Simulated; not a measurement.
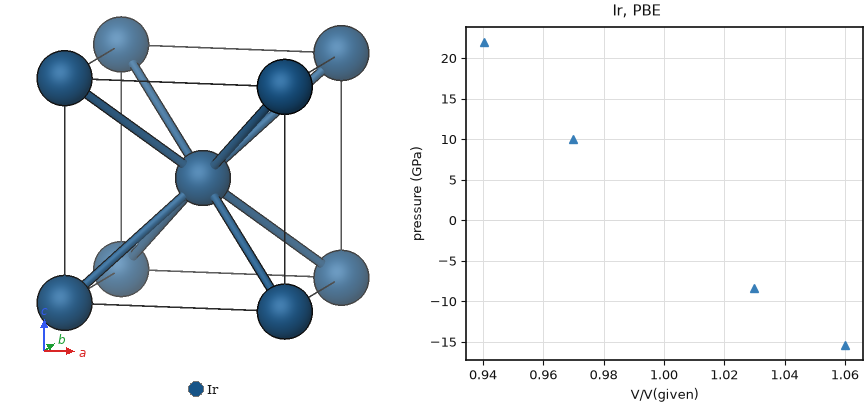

Plotted: pressure against V/V(given) for Ir, space group Im-3m (No. 229). The conventional cell is drawn beside the plot.

Cell as given: a = 2.694 Å, b = 2.694 Å, c = 2.694 Å, α = 109.47°, β = 109.47°, γ = 109.47°; 1 atom.

Method: periodic Kohn-Sham DFT of a crystal at fixed atoms, scaled to the stated factor times the given cell; pressure positive in compression. Level: PBE.

```
       setting            value
        method  frozen-core PAW
    relativity           scalar
        k mesh         19×19×19
   occupations      Fermi–Dirac
smearing width          0.08 eV
   wave cutoff           420 eV
       PAW set           soft_2
```

V(given) is 15.06 Å³/atom.

The point at V/V(given) 1.000 is left out of the plot. What does the calculation give there?

```
V/V(given)  pressure (GPa)
     1.000             0.0
```

Keep in mind: no spin-orbit coupling on heavy atoms.

Time and hardware: 5 timed runs behind this took 1.3 to 6.8 s of wall time each (median 1.3 s), on one thread (processor not recorded). The program was a development build.
